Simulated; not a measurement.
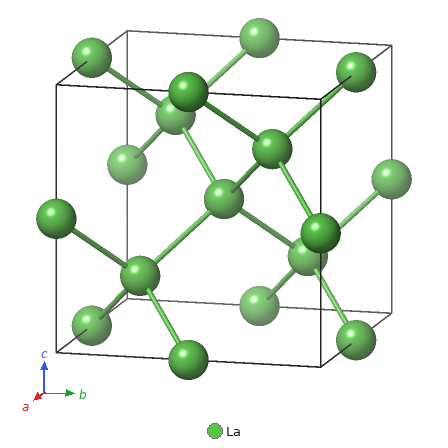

System: La, space group Fd-3m (No. 227). The picture shows the conventional cell.

Structure:
```
La
1.0
     0.00000    3.33867    3.33867
     3.33867    0.00000    3.33867
     3.33867    3.33867    0.00000
La
2
Direct
  0.00000 0.00000 0.00000
  0.25000 0.25000 0.25000
```

Input of one of the runs behind the figure:
```
crystal:
  lattice:
    - [0.0, 3.338665957, 3.338665957]
    - [3.338665957, 0.0, 3.338665957]
    - [3.338665957, 3.338665957, 0.0]
  atoms:
    - { symbol: La, position: [0.0, 0.0, 0.0] }
    - { symbol: La, position: [0.25, 0.25, 0.25] }
kpoints:
  mp_grid: { grid: [10, 10, 10] }
  band_path:
    path:
      - [0.0, 0.0, 0.0]
      - [0.5, 0.0, 0.5]
      - [0.625, 0.25, 0.625]
      - [0.375, 0.375, 0.75]
      - [0.0, 0.0, 0.0]
      - [0.5, 0.5, 0.5]
      - [0.5, 0.25, 0.75]
      - [0.5, 0.0, 0.5]
    npoints: 8
scf:
  occupations: { method: fermi_dirac, width: 0.03 }
hamiltonian:
  xc: pbe
  pseudopotentials: { kind: all_electron, lapw: { basis_error: 0.001 } }
output:
  forces: true
  stress: true
  eigenvalues: true
  fatbands: true
  populations: true
  dos: { projected: true, de: 0.2, e_range: [-14, 8] }
```

How it was computed, with an electronic-structure code: periodic Kohn-Sham DFT of a crystal at fixed atoms, scaled to the stated factor times the given cell; pressure positive in compression, energy less spherical unpolarised free atoms. Level: PBE.

```
           setting              value
            method  all-electron LAPW
        relativity             scalar
            k mesh           10×10×10
       occupations        Fermi–Dirac
    smearing width            0.03 eV
basis error target       1 (meV/atom)
           nucleus           Gaussian
```

V(given) is 37.22 Å³/atom.

What does the calculation give for the energy less free atoms and pressure against V/V(given)? The V/V(given) takes the values 0.941, 0.980, 1.000, 1.020, 1.060.

A third-order Birch–Murnaghan fit gives V0 = 37.25 Å³/atom, B0 = 44.4 GPa and B′ = 5.7. The energy less free atoms is −3.8135 eV/atom at V/V(given) 0.941 and −3.8194 eV/atom at 1.060; the lowest computed point is at V/V(given) 1.000 (−3.8352 eV/atom). The pressure falls from 3.328 GPa at V/V(given) 0.941 to −2.128 GPa at 1.060, and changes sign near 1.001.

```tsv
V/V(given)	energy less free atoms (eV/atom)	pressure (GPa)
0.941	-3.8135	3.328
0.980	-3.8328	1.004
1.000	-3.8352	0.038
1.020	-3.8334	-0.800
1.060	-3.8194	-2.128
```

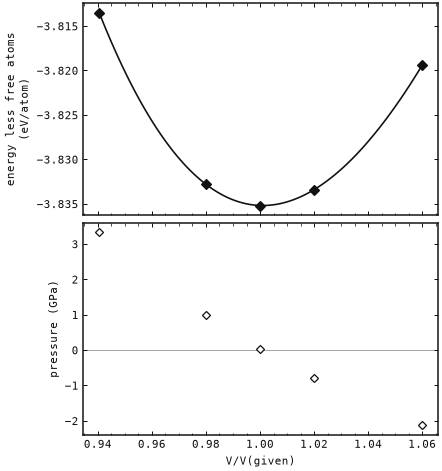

Note: no spin-orbit coupling on heavy atoms.

Timing: 5 timed runs behind this (inputs of 2 atoms) took 19 to 36 s of wall time each (median 19 s), on one thread (processor not recorded). The program was a development build.
